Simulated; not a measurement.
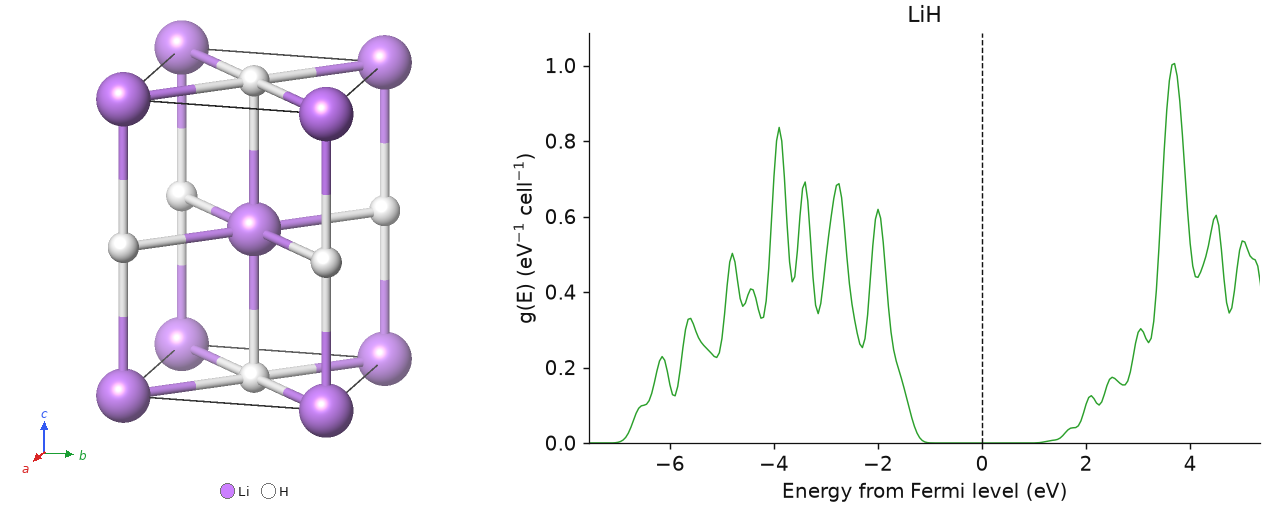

What does this figure show?

Density of states of LiH, space group I4/mmm, 2 atoms in the cell, rocksalt type, uniaxial (z) strain +2.7%, beside the structure. Method: DFT, PBE, plane waves, PAW, no spin polarisation, 10×10×10 k mesh, Fermi-Dirac smearing of 0.02 eV. Energies are counted from the Fermi level. The curve is built from the levels of the k mesh with Gaussians 0.3 eV wide, which also blur the band edges.

There is a gap; over the k points computed it is 2.71 eV (indirect; the smallest direct gap is 2.91 eV). The upper group of valence states starts about 5.4 eV under the valence-band top (which lies at −1.4 eV on this axis), with a gap beneath it; it holds about 2 electrons a cell. Within the window shown, the tallest peak of the filled states lies 2.5 eV under the valence-band top, at about 0.84 states per eV and cell.

Time and hardware: the PBE single point behind this (2 atoms in its input) took 0.43 s (wall time) on 4 threads (processor not recorded). The program was a development build.
